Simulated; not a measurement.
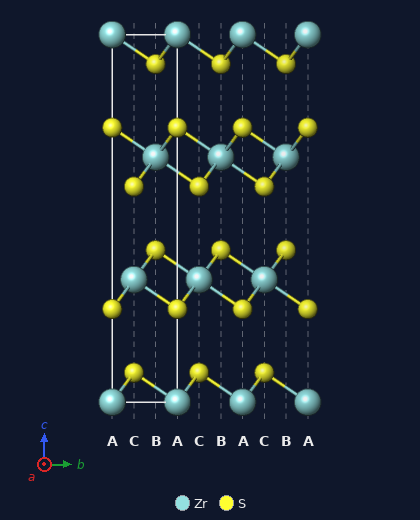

Projection along an edge of the hexagonal mesh, stacking direction c upwards. The dashed lines mark the three columns A (0, 0), B (1/3, 2/3) and C (2/3, 1/3). The sequence starts with the first layer at or above the cell's origin.

ZrS₂ (space group R-3m, No. 166): the input geometry of an electronic-structure calculation (not necessarily at equilibrium); the starting structure was generated, so it need not be a known form of this composition.

Question: Give the sequence of layers in one repeat, with element and column.

Answer: Zr(A) – S(C) – S(A) – Zr(C) – S(B) – S(C) – Zr(B) – S(A) – S(B) (nine layers in 17.97 Å).

Question: How are the S layers alone stacked?

Answer: S layers alone: CABCAB, the cubic close-packed type.

Question: Which positions between or in the S layers do the other atoms fill?

Answer: Zr: three octahedral sites in each hexagonal cell. Three of the six gaps between S layers are empty, 3.11 Å wide.

Question: What short polytype symbol fits?

Answer: Polytype symbol 3R, the symbol of a layered MX2 polytype (number of slabs in the repeat and lattice).

Heights of the layers:

```csv
layer,atoms (column),height (Å),to next (Å)
1,Zr(A),0.00,1.44
2,S(C),1.44,3.11
3,S(A),4.55,1.44
4,Zr(C),5.99,1.44
5,S(B),7.43,3.11
6,S(C),10.54,1.44
7,Zr(B),11.98,1.44
8,S(A),13.42,3.11
9,S(B),16.53,1.44
```

Time and hardware: the PBE single point behind this (3 atoms in its input) took 1.5 s of wall time on 4 threads (processor not recorded). The command was `dft run input.yaml --threads 4 --pin off --max-ram 3686MiB --backend cpu --events-out ev --progress --plain --runs-dir out`. The program was a development build.
